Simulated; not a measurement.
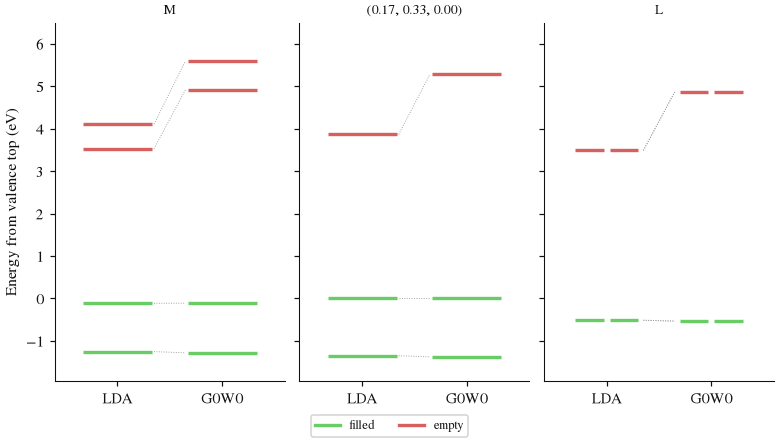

Levels at M, (0.17, 0.33, 0.00) and L in LDA and in G0W0, each set counted from its own valence top. Only the states that were corrected are drawn, so degenerate partners can be missing.

System: BeSe, space group P6_3/mmc (No. 194), 4 atoms in the cell, relaxed with r2SCAN; a = 3.668 Å, c = 7.408 Å (hexagonal axes). Starting point: LDA, built-in PAW set, no spin polarisation, no spin-orbit coupling, 6×6×2 k mesh, 420 eV cutoff, fixed occupations. Many-body step: G0W0 with empty bands 324, screening cutoff 140 eV and frequency treatment contour deformation.

**By how much does the gap open?**

Over the k points that were corrected, the smallest gap goes from 3.49 eV in LDA ((0.17, 0.33, 0.00) to L) to 4.87 eV in G0W0 ((0.17, 0.33, 0.00) to L), a change of +1.38 eV (+40 %).

**Is the correction a rigid shift of the empty levels?**

Counted from the valence top, the lowest empty level moves by +1.39 eV at M, +1.42 eV at (0.17, 0.33, 0.00) and +1.38 eV at L; over the 12 points that were corrected the shifts run from +1.38 to +1.64 eV: a spread of 0.26 eV on a mean of 1.47 eV, so one scissor shift describes this level only roughly.

**What are the quasiparticle weights at the band edges?**

The quasiparticle weight (renormalisation factor) lies between 0.76 and 0.80 for the top filled and first empty levels.

| k point | LDA direct gap (eV) | G0W0 direct gap (eV) |
| --- | --- | --- |
| M | 3.65 | 5.03 |
| (0.17, 0.33, 0.00) | 3.87 | 5.29 |
| L | 4.00 | 5.40 |

The k mesh is coarse (spacing up to 0.42 Å⁻¹), so the values aren't converged. Spin-orbit coupling is left out, which matters for Se. The PAW data sets were made with another functional. The usual form of BeSe is zincblende. Bands, cutoffs and mesh are finite, so these values aren't at the basis limit.

The run behind this (4 atoms in its input) needed 3 min on 2 threads of Arm Neoverse V2, with a peak memory of 0.68 GiB. Command: `dft run input.yaml --threads 2 --pin off --max-ram 3686MiB --backend cpu --events-out ev --progress --plain --runs-dir out`. The host was shared with other jobs. The program was a development build.
